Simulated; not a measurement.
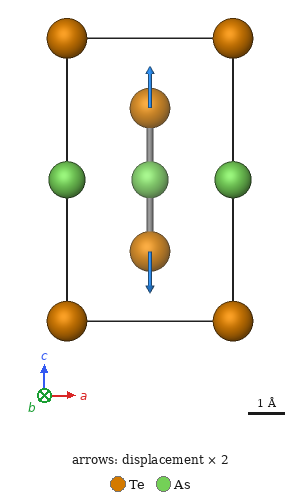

This is a relaxation of crystalline Te$_{3}$As$_{2}$ (a generated structure, set up in P4/mmm) (coarse preliminary run). The starting structure is drawn; blue arrows show the displacements (the part carried along by the change of the cell is left out), magnified 2 times.

Style: ball-and-stick. Shown: the cell of the calculation, along the b axis.

Theory: DFT PBE, scalar-relativistic, plane waves, PAW. (plane-wave cutoff 420 eV; k-point mesh 4 × 4 × 2; occupations gaussian; smearing width 0.1 eV; no spin polarisation; cell and atoms relaxed; force threshold 0.04 eV/Å; at most 70 steps)

> Atoms of which element are displaced furthest, and by how much?

Tellurium: up to 0.61 Å, against 0.00 Å for arsenic.

> Describe the change and its energy.

Over 6 accepted moves (7 points after the start) the energy falls by 6.851 eV per cell of the calculation. The largest force component goes from 12 to 0.023 eV/Å. The pressure goes from 10.98 to 0.04 GPa. At 1 point the geometry stayed and the basis and grid were re-selected for the new cell (energy shift of 2.7 meV per cell of the calculation at most each time). The largest moves relative to the cell, 0.61 Å, are those of Te atoms. As stays in place. Cell: a = b 4.729 → 4.063 Å (−14.1 %), c 8.054 → 8.485 Å (+5.3 %). Volume −22.2 %. Near-neighbour distances that change, for instance: Te–Te 3.973 → 2.974 Å, As–Te 2.040 → 2.755 Å, Te–Te 3.890 → 3.235 Å, As–As 3.344 → 2.873 Å. The space group stays P4/mmm (No. 123).

Limits of the set-up: the k-point mesh may be coarse for a cell with partly filled bands.

Timing: the PBE cell relaxation behind this (5 atoms in its input) took 2.5 min of wall time on one thread of Intel Xeon at 2.5 GHz (Skylake/Cascade Lake), with a peak memory of 0.47 GiB. Command: `dft run input.yaml --threads 1 --pin off --max-ram 2560MiB --backend cpu --events-out ev --progress --plain --runs-dir out`. The host was shared with other jobs. The program was a development build.
